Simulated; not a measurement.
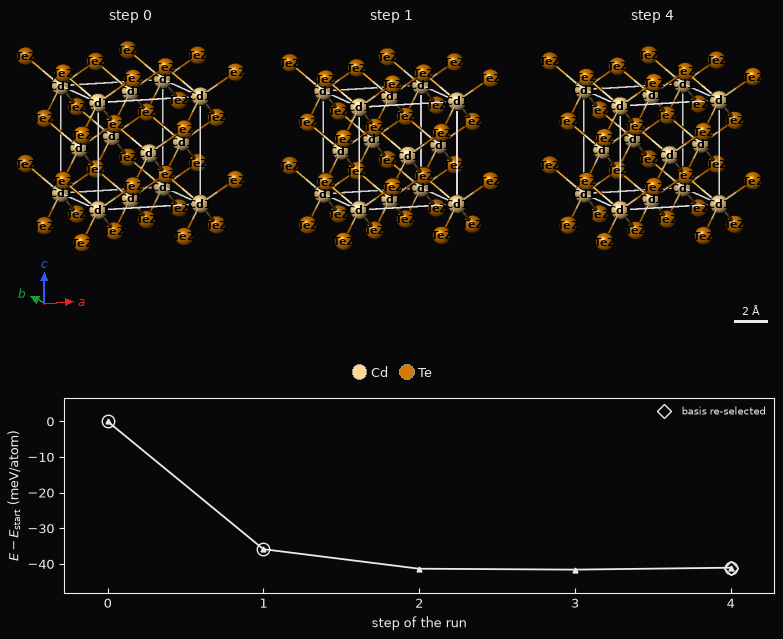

Frames of a relaxation of solid CdTe (built on the zincblende type), marked on the history of the run. A ball-and-stick model of the conventional cell (4 times the calculation's cell), seen slightly off an axis. Lengths and directions refer to the drawn axes.

Level of theory: DFT, LDA, plane waves, PAW. (plane-wave cutoff 420 eV; k-point mesh 6 × 6 × 6; occupations fermi dirac; smearing width 0.02 eV; no spin polarisation; cell and atoms relaxed; force threshold 0.005 eV/Å)

Describe the path.

The atoms keep their places relative to the cell (all moves are under 0.005 Å). Cell: a = b = c 6.621 → 6.411 Å (−3.2 %). Volume −9.2 %. Some distances before and after: Cd1–Te2 2.867 → 2.776 Å. The space group stays F-43m (No. 216). After 3 accepted moves (4 points after the start) the energy has fallen by 41.0 meV per atom. All forces vanish by symmetry, so only the cell relaxes. Pressure: −3.56 GPa at the start and −0.02 GPa at the end. The SCF was repeated once at an unchanged geometry on a basis and grid sized afresh for the cell, which shifted the energy by 0.5 meV per atom at most. The run took 3.4 s on 4 threads of Arm Neoverse V2, with other jobs on the host, peak memory 0.35 GiB. Energy changes below include the shifts from bases selected anew. From step 0 to 1: volume −12.4 %, energy −35.8 meV per atom. From step 1 to 4: volume +3.6 %, energy −5.2 meV per atom.

| step | E − E(0), meV/atom | pressure, GPa | volume, Å³/atom | note |
| --- | --- | --- | --- | --- |
| 0 | 0.00 | -3.56 | 36.278 |  |
| 1 | -35.83 | 1.75 | 31.794 |  |
| 2 | -41.31 | -0.31 | 33.143 |  |
| 3 | -41.56 | -0.02 | 32.932 |  |
| 4 | -41.02 | -0.02 | 32.932 | same geometry, new basis |
